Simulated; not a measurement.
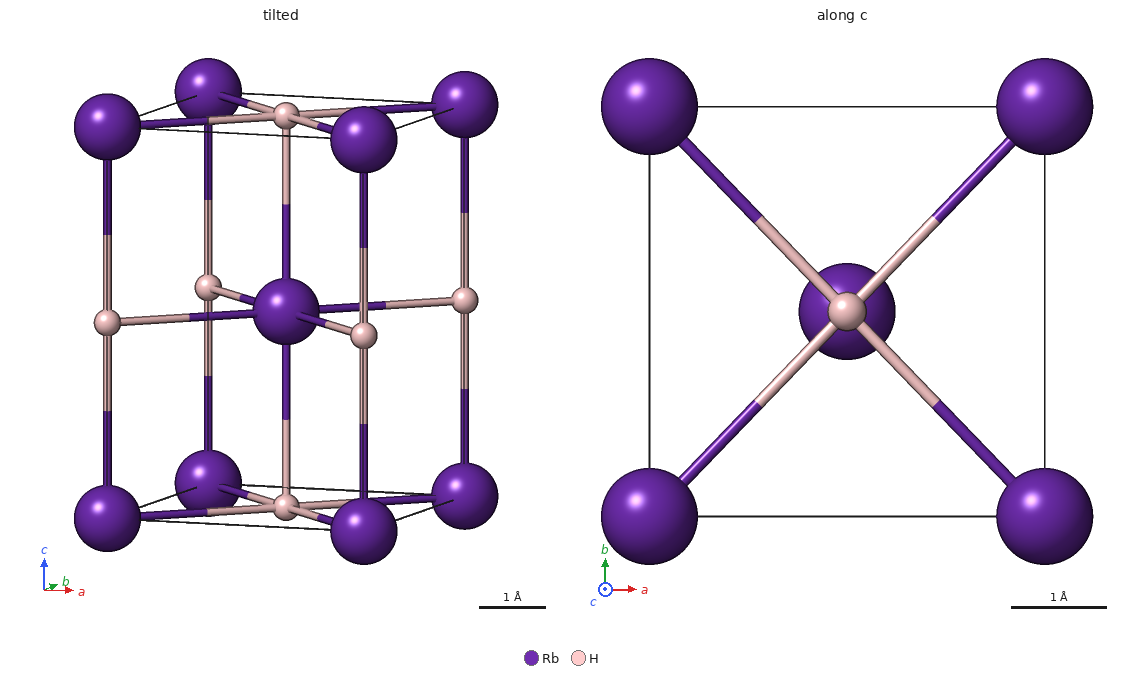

An orthographic ball-and-stick view of the structure, slightly off an axis and along the c axis. The box is the conventional unit cell; atoms on or close to its faces, edges and corners are drawn wherever they repeat.

RbH, space group Immm (No. 71), a = 4.169 Å, b = 4.322 Å, c = 6.004 Å, α = 90.00°, β = 90.00°, γ = 90.00°. Its origin is a structure type filled with these elements by a generator (whether the compound takes this form wasn't checked). The cell was then strained or its atoms displaced on purpose. The program was used for an electronic-structure calculation on it.

This one geometry was computed with an electronic-structure code (DFT, plane waves, PAW) at three levels of theory: PBE, r2SCAN and HSE06. It was relaxed with r2SCAN and then strained.

How does the band gap change with the level of theory?

PBE: a gap of 2.85 eV, indirect; r2SCAN: a gap of 3.27 eV, indirect; HSE06: a gap of 3.85 eV, indirect.

Collect the results in a table.

| level | cutoff (eV) | k-mesh of the run's cell | gap (eV) | pressure (GPa) |
| --- | --- | --- | --- | --- |
| PBE | 420 | 8×8×8 | 2.85 | 0.3 |
| r2SCAN | 500 | 8×8×8 | 3.27 | 0.0 |
| HSE06 | 420 | 6×6×6 | 3.85 | 0.1 |

Gaps are taken on the k-mesh, the band path or extra points of each run.

Wall times with 2 atoms in the input: PBE single point, 2.1 s; r2SCAN single point, 5.2 s; HSE06 single point, 82 s. They ran on 4 threads (processor not recorded). Launch command: `dft run input.yaml --threads 4 --pin off --max-ram 3686MiB --backend cpu --events-out ev --progress --plain --runs-dir out`. The times give a sense of scale, and aren't a controlled comparison. The program was a development build.
